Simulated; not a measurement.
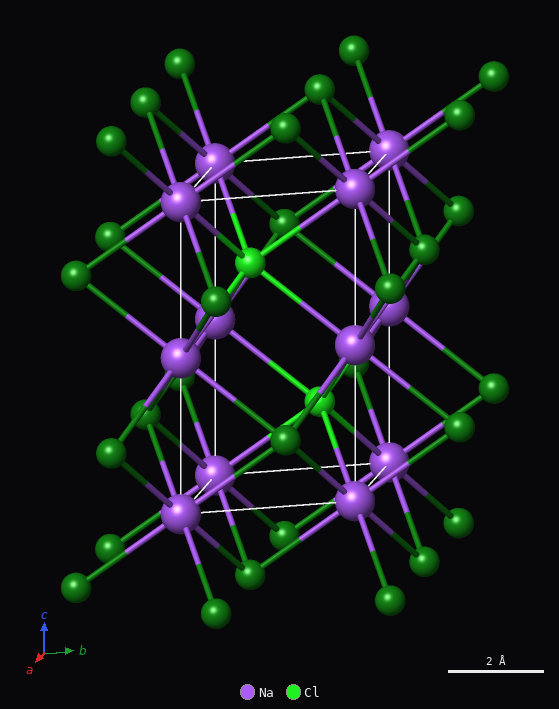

An orthographic ball-and-stick view of the structure, slightly off an axis. One conventional unit cell is framed, with atoms on its boundary repeated. Bonds that leave the box are completed with the atoms at their other ends, in fainter colours.

NaCl, nickel arsenide (NiAs) type, space group P6_3/mmc (No. 194), a = 3.892 Å, b = 3.892 Å, c = 6.737 Å, α = 90.00°, β = 90.00°, γ = 120.00°. The cell started as a structure type filled with these elements by a generator (whether the compound takes this form wasn't checked). Earlier steps of the study may have refined or changed the cell and positions. A calculation with the program used it as input.

This one geometry was computed with an electronic-structure code (DFT, plane waves, PAW) at six levels of theory: dielectric-dependent PBE0 (fraction 1/eps_inf of PBE), Hartree-Fock, r2SCAN0, LDA, PBE and PBE0. It was relaxed beforehand with r2SCAN.

**Which level gives the highest pressure at this volume, and what does that say about its equilibrium volume?**

Highest: Hartree-Fock (2.4 GPa), which points to the largest equilibrium volume. Lowest, with the smallest volume: LDA (-2.0 GPa). Levels within 0.5 GPa of each other can't be told apart.

**How does the band gap change with the level of theory?**

LDA: a gap of 4.65 eV, direct; PBE: a gap of 5.07 eV, direct; PBE0: a gap of 7.17 eV, direct; r2SCAN0: a gap of 7.62 eV, direct; dielectric-dependent PBE0 (fraction 1/eps_inf of PBE): a gap of 8.43 eV, direct; Hartree-Fock: a gap of 13.73 eV, direct.

**Collect the results in a table.**

| level | cutoff (eV) | k-mesh of the run's cell | gap (eV) | pressure (GPa) |
| --- | --- | --- | --- | --- |
| dielectric-dependent PBE0 (fraction 1/eps_inf of PBE) | 420 | 6×6×4 | 8.43 | 0.2 |
| Hartree-Fock | 420 | 6×6×4 | 13.73 | 2.4 |
| r2SCAN0 | 500 | 6×6×4 | 7.62 | -0.2 |
| LDA | 420 | 12×12×4 | 4.65 | -2.0 |
| PBE | 420 | 12×12×4 | 5.07 | 1.3 |
| PBE0 | 420 | 6×6×4 | 7.17 | 0.6 |

Gaps are taken on the k-mesh, the band path or extra points of each run.

Timing: 6 timed runs behind this (inputs of 4 atoms) needed 2.8 s to 1.7 min of wall time each (median 81 s), on 2 threads of Arm Neoverse V1. Among them: LDA single point, 2.8 s; PBE band structure, 4.5 s; PBE0 single point, 73 s; r2SCAN0 single point, 97 s. Launch command: `dft run input.yaml --threads 2 --pin off --max-ram 2211MiB --backend cpu --events-out ev --progress --plain --runs-dir out`. This isn't a like-for-like benchmark. The hosts were shared, and the program was a development build.
